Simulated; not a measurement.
System: ZnCd₃S₄, space group Amm2 (No. 38) (cell built by us, not taken from a database).

Input of the run:
```
crystal:
  lattice:
    - [4.0940235127, 0.0, 0.0]
    - [0.0, 4.1072915975, 5.8210686159]
    - [0.0, -4.1072915975, 5.8210686159]
  atoms:
    - { symbol: Zn, position: [0.0, 0.5002261014, 0.5002261014] }
    - { symbol: Cd, position: [0.0, 0.0014304017, 0.0014304017] }
    - { symbol: Cd, position: [0.5, 0.497437768, 0.0026280853] }
    - { symbol: Cd, position: [0.5, 0.0026280853, 0.497437768] }
    - { symbol: S, position: [0.5, 0.3870085031, 0.3870085031] }
    - { symbol: S, position: [0.0, 0.8556654738, 0.3810021698] }
    - { symbol: S, position: [0.0, 0.3810021698, 0.8556654738] }
    - { symbol: S, position: [0.5, 0.874601497, 0.874601497] }
basis:
  ecutwfc: 420
kpoints:
  mp_grid: { grid: [8, 4, 4] }
hamiltonian:
  xc: pbe
scf:
  occupations: { method: fixed }
output:
  forces: true
  stress: true
  eigenvalues: true
  polarization: {}
elastic:
  mode: relaxed_ion
  stencil: two_point
```

Command:
```bash
dft run input.yaml --threads 4 --pin off --max-ram 8192MiB --backend cpu --events-out ev --progress --plain --runs-dir out
```

Method: proper piezoelectric stress tensor of an insulator from Berry phases at small strains, Voigt columns xx yy zz yz xz xy, Cartesian axes of the cell vectors; plane waves with PAW datasets, Γ-centred k mesh. Level: PBE, no spin polarisation.

```tsv
setting	value
wave cutoff	420 eV
k mesh	8×4×4
occupations	fixed
pressure	0 GPa
ions	relaxed
strain amplitude	0.002
```

Describe the result: the piezoelectric tensor e in Voigt notation.

The largest component is e24 = 0.149 C/m². Five components exceed 1 % of the largest: e15 = −0.129, e24 = 0.149, e31 = −0.125, e32 = 0.145, e33 = −0.013 C/m².

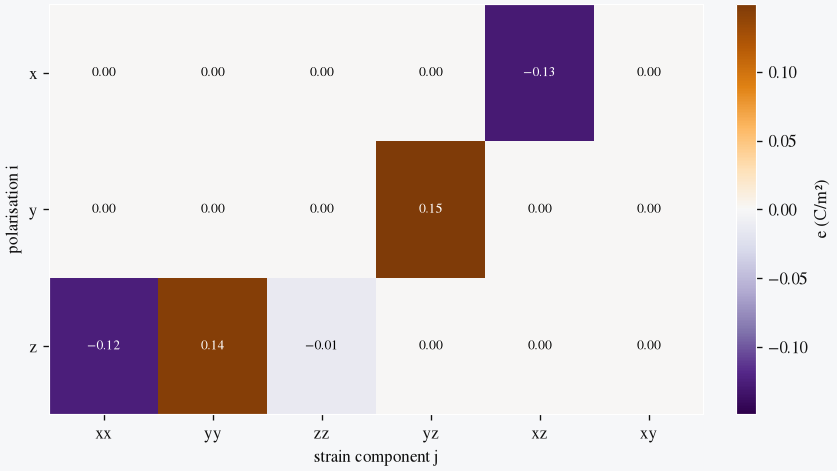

Cost: the PBE elastic-constant run behind this (8 atoms in its input) took 19 min on 4 threads of Arm Neoverse V1, with a peak memory of 1 GiB. The host was shared with other jobs. The program was a development build.
